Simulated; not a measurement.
## WSe: single-point calculation (part 2 of 2)

WSe (Pm-3m, 4 atoms in the cell); DFT PBE+U, scalar-relativistic, plane waves, PAW, Ueff = 6.2 eV on W d, spin-polarised; cutoff 420 eV, 12×12×6 k-mesh, Gaussian smearing of 0.1 eV, collinear spins. The structure was built on a prototype by a generator; it need not be a known phase. It belongs to a series of runs on one base structure; here: antiferromagnetic, doubled cell, propagation vector (1/2, 1/2, 1/2).

Geometry of the input (Å; fractional positions):
```
3.5487  0.0000  3.5487
0.0000  3.5487  3.5487
0.0000  0.0000  7.0973
W  0.0000  0.0000  0.0000
Se 0.5000  0.5000  0.7500
W  0.0000  0.0000  0.5000
Se 0.5000  0.5000  0.2500
```

## Log, continued
```
SCF iter   1: F=—  HF=-31694.020860 eV  |F-HF|=—  |Δ(HF+E_count)|=         —  Δρ=1.45e-6 (↑1.45e-6 ↓1.26e-6)  dr2=6.32e-9  dr2_m=7.18e-10  M=0.015 μB ∫|m|=8.262 μB  ethr=1.05e-11  ⟨swp⟩=1.0  Hψ=80680  notcnv=0
spin=Collinear: Kerker preconditioning applied to the charge; magnetization (m = ρ↑ − ρ↓) channel mixes plain (no charge-response kernel on spin).
SCF iter   2: F=-31694.020860 eV  HF=-31694.020860 eV  |F-HF|=7.12e-9  |Δ(HF+E_count)|=   4.88e-9  Δρ=1.23e-6 (↑1.21e-6 ↓1.23e-6)  dr2=9.69e-9  dr2_m=2.72e-10  M=0.015 μB ∫|m|=8.262 μB  ethr=1.05e-11  ⟨swp⟩=1.0  Hψ=69294  notcnv=0
SCF 4 converged in 2 iterations: F = -31694.020860 eV  dr2 = 9.69e-9
WARN: an SCF from ferromagnetic starting moments (-3.36, 0.00, -3.36, 0.00 Bohr magnetons, atom by atom) was not made, by what the run has read of turns of its moments that order reads lower: the deck asks for what bars it, or types moments that do (magnetization.spin_polarized, in the input reference, names some of the keys), or the run goes by scf.lower_state_search: light, the default, which as a rule tries one only behind a close that has lost an order of both signs, or on which an open d or half-filled 4f shell of a PAW file has lost a moment that was set nearer to Hund's than to what is left; or, under a Hubbard U, one that names an f shell that the input leaves bare beside given moments, or a larger moment for a shell of low spin that is given one. standard, with a start from the atoms, tries one behind each close (in a relaxation, ahead of its steps or at their end). To set out from that order, type those moments (crystal.atoms[].spin; where shells were raised to Hund's moment, beside crystal.symmetry.detect: false) under scf.lower_state_search: light. The bands of the close that named these starting moments, or of the one ahead of a search that led to it (under cold or Methfessel-Paxton smearing those of the Gaussian ahead of it) read a cost of -2803.60 meV for the turn to them, carried on from a small turn (-2803.60 by the pairs of d shells alone)
SCF converged after 2 iterations
Magnetization: 0.0147 μB (30.0073 up, 29.9927 down)
Absolute magnetization: 8.2438 μB (∫|ρ↑−ρ↓|, with the PAW one-centre terms)
Spin contamination: 4.1375 ħ² per cell (⟨S²⟩ above its minimum at these occupations)
Per-site moments (μB) at R_I (Å): [(3.1423694445837924, 1.2677113555808945), (0.18813235227341493, 1.2677113555808945), (-3.4020492831124907, 1.2677113555808945), (0.1881323522734149, 1.2677113555808948)]
Free energy (F): -31694.020860 eV
Harris-Foulkes:  -31694.020860 eV  (|F-HF|=2.57e-9)
Internal energy: -31694.008839 eV  (E = F + TS)
E sigma→0 (E₀):  -31694.014850 eV
Entropy (-TS):   -0.012022 eV (-3.005 meV/atom)
Fermi energy:    12.845592 eV
--- Per-component energies (eV) ---
  E_band       = -1058.107197
  E_kinetic    = 1137.035818
  E_local      = -6100.201928  (includes V_loc(G=0)·N_el)
  E_nonlocal   = -1179.732437
  E_hartree    = 2795.439492
  E_xc         = -737.158190
  E_vxc        = -667.208407  (∫ρ·V_xc dr)
  E_hubbard    = 4.417940  (on-site DFT+U / exact-exchange correction)
  E_vhub       = -20.166867  (the Hubbard potential's part of the band-sum identity)
  E_paw        = -20952.084436  (= ΣΔE_a)
  E_vpaw       = 181.286382  (= ΣTr[D̂ρ^β])
  E_aug_tail   = -0.001329  (compensation charges beyond the density's cutoff)
  E_ewald      = -6661.723769
  E_smearing   = -0.012022  (= −TS)
  E_closure    = -0.000000  (closes the sum)
  Σ components = -31694.020860   (vs F -31694.020860, Δ=0.00e0)
--- Forces (eV/Å), atoms counted from 1 ---
  atom   1  W      0.00000000    -0.00000000    -0.00000000
  atom   2  Se    -0.71449466    -0.71449466    -0.71449466
  atom   3  W     -0.00000000     0.00000000     0.00000000
  atom   4  Se     0.71449466     0.71449466     0.71449466
  max |Σ_I F_I| component: 2.22e-16 eV/Å
--- Stress (GPa, compression-positive) ---
       -0.391881      -1.819695      -1.819695
       -1.819695      -0.391881      -1.819695
       -1.819695      -1.819695      -0.391881
  P = ⅓ Tr σ = -0.3919 GPa (-3.919 kbar)
--- Band table (eV; the first three rows and the last of 196) ---
  k-point 0 ↑: bands = ["-62.0744", "-59.6812", "-34.9261", "-34.9261", "-34.9260", "-34.9260", "-34.9142", "-34.9142", "-34.9128", "-34.9128", "-34.9102", "-34.9093", "-26.7537", "-26.4541", "-26.4541", "-23.7044", "-23.7044", "-23.5940", "-1.3754", "0.6969", "6.4801", "6.4801", "8.2330", "8.2330", "8.3313", "11.2057", "11.2057", "11.2459", "11.9496", "12.2755", "12.2755", "15.0459", "15.1959", "15.1959", "15.2000", "17.5987", "17.6728", "17.6728"]
  k-point 1 ↑: bands = ["-62.0744", "-59.6812", "-34.9261", "-34.9261", "-34.9260", "-34.9259", "-34.9141", "-34.9141", "-34.9129", "-34.9128", "-34.9101", "-34.9093", "-26.7530", "-26.4542", "-26.4533", "-23.7054", "-23.7050", "-23.5950", "-1.2248", "0.5012", "6.5912", "6.9272", "8.0955", "8.1661", "8.5022", "9.6736", "10.9227", "11.0551", "11.6534", "12.2580", "13.5047", "14.5897", "15.2868", "15.5514", "15.7239", "17.9676", "17.9722", "18.5151"]
  k-point 2 ↑: bands = ["-62.0745", "-59.6811", "-34.9261", "-34.9260", "-34.9259", "-34.9259", "-34.9139", "-34.9138", "-34.9131", "-34.9131", "-34.9100", "-34.9095", "-26.7517", "-26.4543", "-26.4518", "-23.7076", "-23.7066", "-23.5971", "-0.8536", "0.0986", "6.7859", "7.7191", "7.9606", "8.2335", "8.4386", "8.9827", "10.1097", "10.1600", "10.8659", "12.4161", "14.3635", "14.6714", "16.0770", "16.1604", "16.5300", "18.3115", "18.3986", "18.4996"]
  k-point 97 ↓: bands = ["-61.2211", "-60.6308", "-34.8918", "-34.8916", "-34.8912", "-34.8912", "-34.8909", "-34.8909", "-34.8901", "-34.8901", "-34.8899", "-34.8899", "-25.7762", "-25.7762", "-25.7423", "-25.0876", "-24.3563", "-24.3563", "-0.3696", "-0.0330", "7.6443", "7.6443", "8.0537", "8.6743", "9.3268", "9.3268", "9.6597", "9.6597", "10.1542", "13.2439", "13.2439", "15.4868", "15.7296", "15.8314", "15.8314", "16.7113", "18.1060", "18.1060"]
Occupation matrices written to [file]
--- Löwdin populations: 4 sites ---
  site symbol       q [e]    m [muB]
     0      W     13.2254     3.8248
     1     Se     16.5367     0.2438
     2      W     13.4243    -4.2757
     3     Se     16.5367     0.2438
  spilling = 0.004617 (of n_electrons = 60.000000)
```

## File populations.tsv
```
# site	symbol	l	j	q_up	q_dn
# orbitals = lowdin
# n_electrons = 60.000000
# spilling = 0.004617
# projection_atom_W: [Kr 4d10 4f14] 5s2 5p6 5d4 6s2
# projection_atom_Se: [Ar] 3d10 4s2 4p4
0	W	0_5S	-	0.996924	0.997167
0	W	0_6S	-	0.380319	0.303457
0	W	1_5P	-	2.998726	2.998916
0	W	2_5D	-	4.149088	0.400761
1	Se	0_4S	-	0.956141	0.961275
1	Se	1_4P	-	2.434178	2.185233
1	Se	2_3D	-	4.999908	4.999924
2	W	0_5S	-	0.997446	0.997131
2	W	0_6S	-	0.247729	0.375749
2	W	1_5P	-	2.999196	2.998721
2	W	2_5D	-	0.329953	4.478399
3	Se	0_4S	-	0.956141	0.961275
3	Se	1_4P	-	2.434178	2.185233
3	Se	2_3D	-	4.999908	4.999924
```

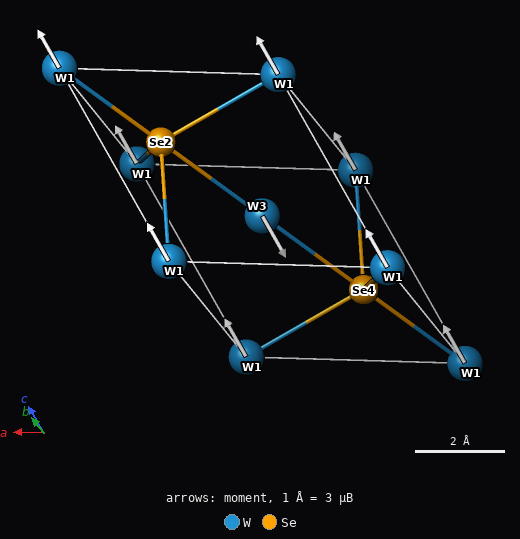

Fig. 1: Magnetic moments of the sites as white arrows (ball-and-stick view of the reduced cell, seen at an oblique angle; atoms are numbered from 1 in the order of the input); small moments hardly show. The run is collinear, so the axis drawn is arbitrary. Site moments: W3 (−3.40 μB); W1 (3.14 μB); Se2, Se4 (0.19 μB). They are counted near the atoms and needn't add up to the moment of the cell.

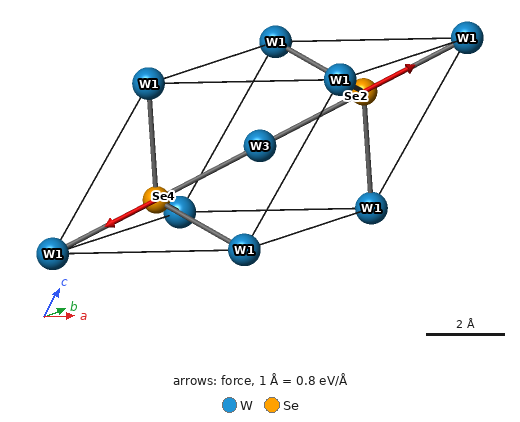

Fig. 2: Forces on the atoms as red arrows (ball-and-stick view of the reduced cell, seen at an oblique angle; atoms are numbered from 1 in the order of the input). The largest act on Se2, Se4 (1.24 eV/Å). The geometry is not a stationary point of this energy.

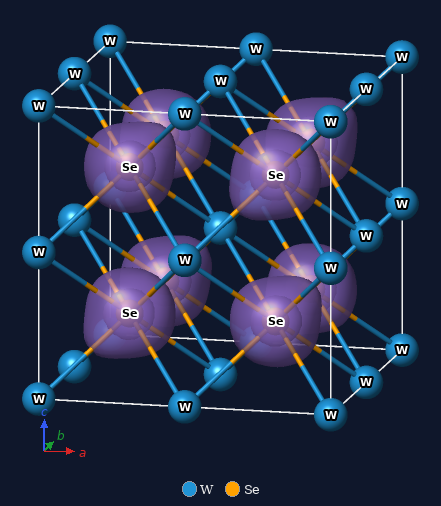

Fig. 3: Isosurface of the ELF at 0.7 (purple), seen slightly off an axis. Only the valence region is drawn (cores and ρ < 0.01 e/Å³ removed). Sticks mark near contacts. The outline is the cell set on symmetry axes of the magnetic structure. Values along some short contacts: W–Se (3.07 Å): the ELF peaks at about 0.80 in the valence shell of Se, 0.8 Å from its nucleus, and drops to about 0.25 between the two atoms. The plotted fields are those of the smooth pseudo-waves, so they aren't physical inside the PAW spheres.

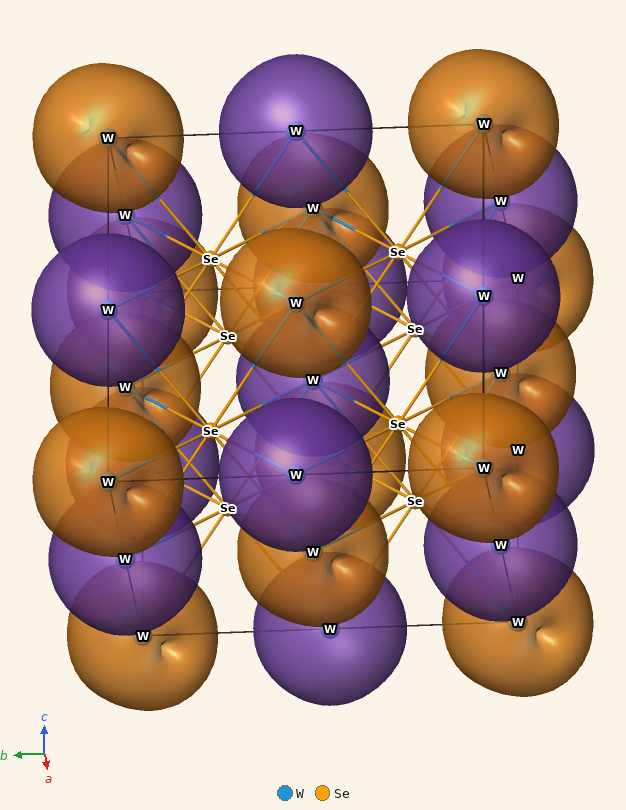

Fig. 4: Isosurfaces of the spin density at +0.08 (orange) and −0.08 e/Å³ (purple), seen at an oblique angle. Sticks mark near contacts. The outline is the cell set on symmetry axes of the magnetic structure. The cell of the calculation (4 atoms) carries 0.0 μB net.

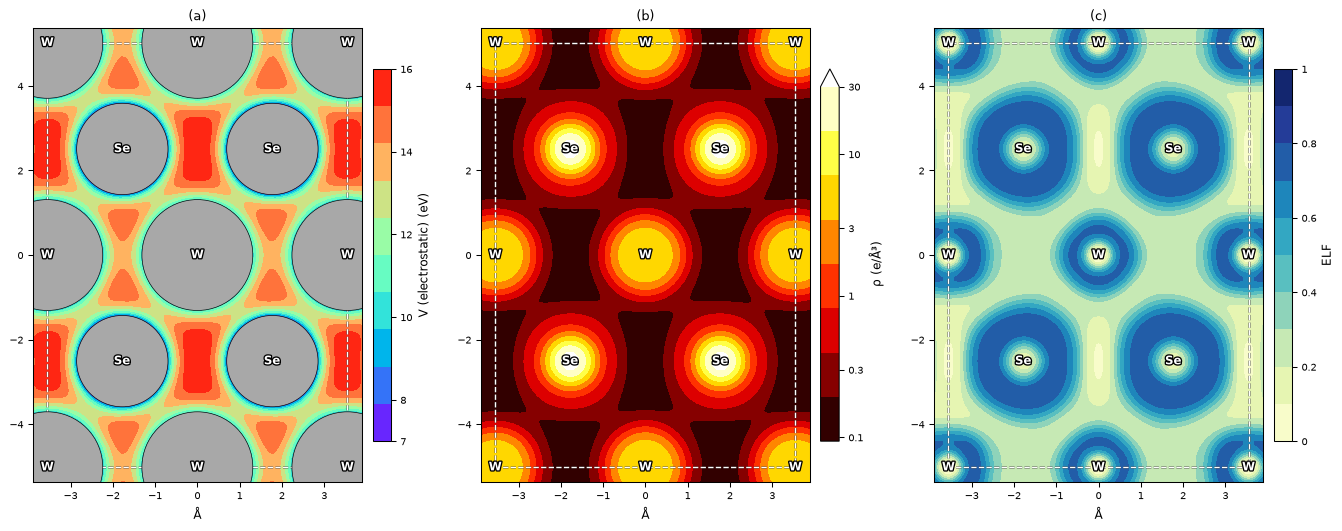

Fig. 5: (a) electrostatic potential (local pseudopotential plus Hartree) felt by an electron; (b) valence electron density; (c) electron localisation function on the (101) plane of the conventional cell of the magnetic structure. Grey discs, where drawn, cover atomic cores. Atoms in the plane: W and Se. W–Se (3.07 Å): ρ at the midpoint is about 0.2 e/Å³; the ELF peaks at about 0.80 in the valence shell of Se, 0.8 Å from its nucleus, and drops to about 0.20 between the two atoms. Away from the nuclei the density in this plane falls to 0.09 e/Å³ at its lowest. The strong features right at W lie inside the PAW spheres (semicore, d or f shells) and say nothing about bonding. Outside the cores the potential energy rises away from the atoms and is highest about 1.8 Å from the nearest atoms; outside the discs it spans about 8 eV, and its zero is arbitrary.

## Results in brief

| quantity | value |
| --- | --- |
| outcome | converged |
| space group (tolerance 0.01 Å) | Pm-3m (221) |
| electrons treated | 60 |
| free energy | −31694.0209 eV |
| Fermi energy | 12.846 eV |
| gap on the k-point mesh | none (metallic) |
| net moment of the cell | 0.01 μB |
| integrated absolute moment | 8.24 μB |
| pressure | −0.39 GPa |
| largest force (length of the vector) | 1.238 eV/Å |
| wall time | 7.6 min |
| peak memory | 1.9 GiB |

The electronic state found may not be the lowest one. Notes on the run: the search outside the symmetry group is no proof of a minimum; another magnetic order may lie lower; no lower state was ruled out. Spin–orbit coupling is left out, which matters for W.
